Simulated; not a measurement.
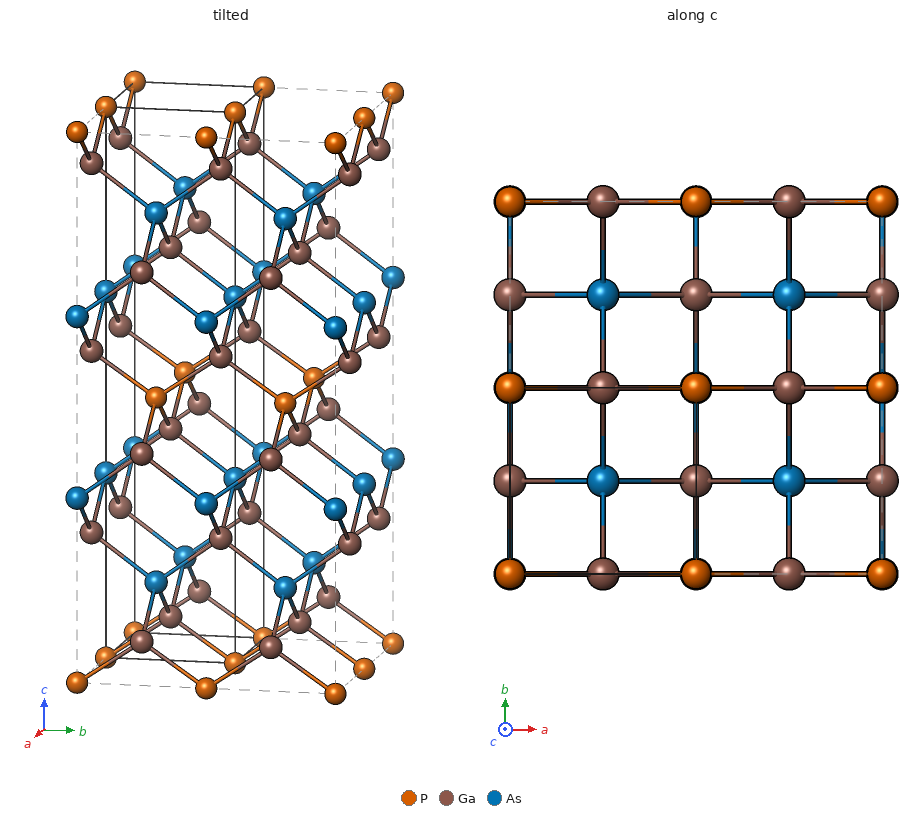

This ball-and-stick model is shown slightly off an axis and along the c axis. Solid lines give the conventional unit cell, repeated here 2×2×1 times.

Ga$_{3}$As$_{2}$P, space group I-4m2 (No. 119), a = 3.96 Å, b = 3.96 Å, c = 16.78 Å, α = 90.00°, β = 90.00°, γ = 90.00°.

Calculation details: difference of finished runs, DFT, PBE with spin-orbit coupling, plane waves, PAW; an energy cutoff of 420 eV.

Question: Classify it as metallic or gapped, with the value.

Answer: A semiconductor at this level, with a gap of 0.78 eV.

The structure was taken from a structure type filled with these elements by a generator (whether the compound takes this form wasn't checked). Earlier steps of the study, as a rule a relaxation of our own, may have changed the cell and positions, so they can lie some per cent off the listed ones. It was run through an electronic-structure code as a DFT input.
